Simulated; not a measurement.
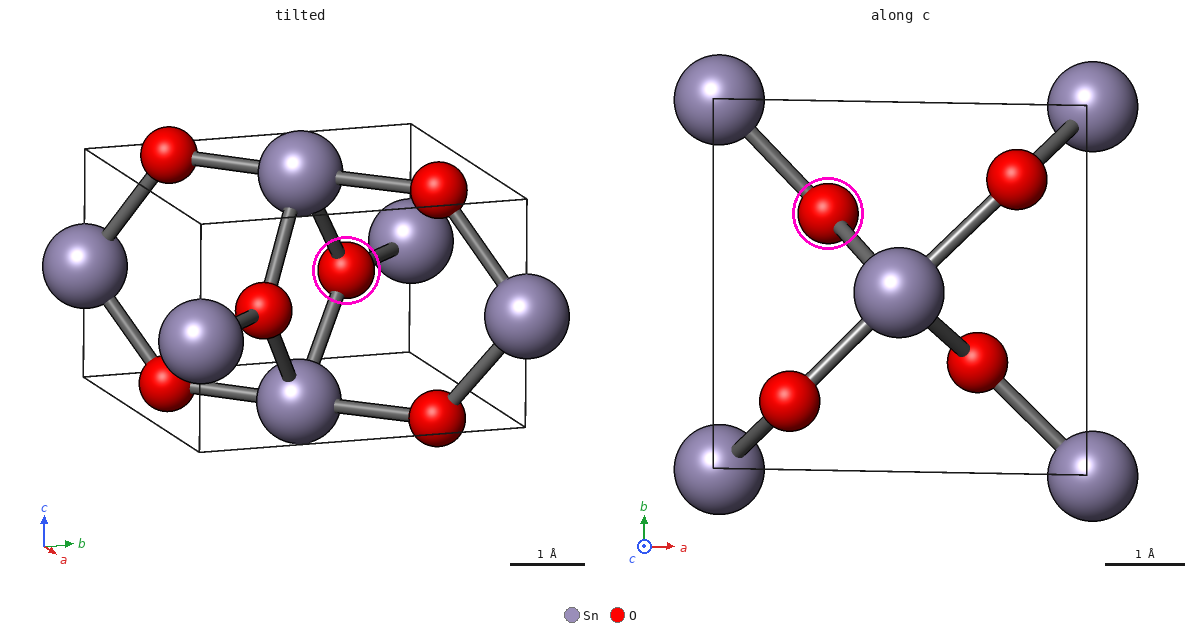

The crystal in a ball-and-stick representation, seen slightly off an axis and along the c axis. Thin lines show the unit cell, with boundary atoms drawn in all their periodic places.

Edges and angles: a = 4.75 Å, b = 4.70 Å, c = 3.19 Å, α = 90.43°, β = 88.80°, γ = 91.06°.

A stick is drawn for O–Sn up to 2.56 Å (cut-off distances).

Q: Determine the stoichiometry.

A: SnO$_{2}$. The cell holds 2 Sn, 4 O, counting shared atoms by their share.

Q: What sits at the ringed site, and what is around it?

A: It is an oxygen atom, bonded to three Sn at about 2.0 to 2.1 Å.

Q: In how many dimensions do the bonds extend?

A: The bonds build a three-dimensional framework.

Q: Which symmetric structure lies closest to this one?

A: It is a distorted form of a primitive tetragonal structure, space group P4_2/mnm (No. 136) within 0.25 Å: rutile.

The cell started as a structure type known for this compound. The cell was then strained or its atoms displaced on purpose. It went into a calculation with the program.

At this level of theory the run's own cell isn't at rest (compressed, at 5 GPa and force components up to 2.0 eV/Å), so its distances can differ from those at equilibrium, the more so the softer the solid.

Cost: the r2SCAN single point behind this (6 atoms in its input) took 12 s (wall time) on 4 threads of Intel Xeon Platinum 8488C (Sapphire Rapids), with a peak memory of 0.78 GiB. The command was `dft run input.yaml --threads 4 --pin off --max-ram 7168MiB --backend cpu --events-out ev --progress --plain --runs-dir out`. The host was shared, so the time is rough. The program was a development build.
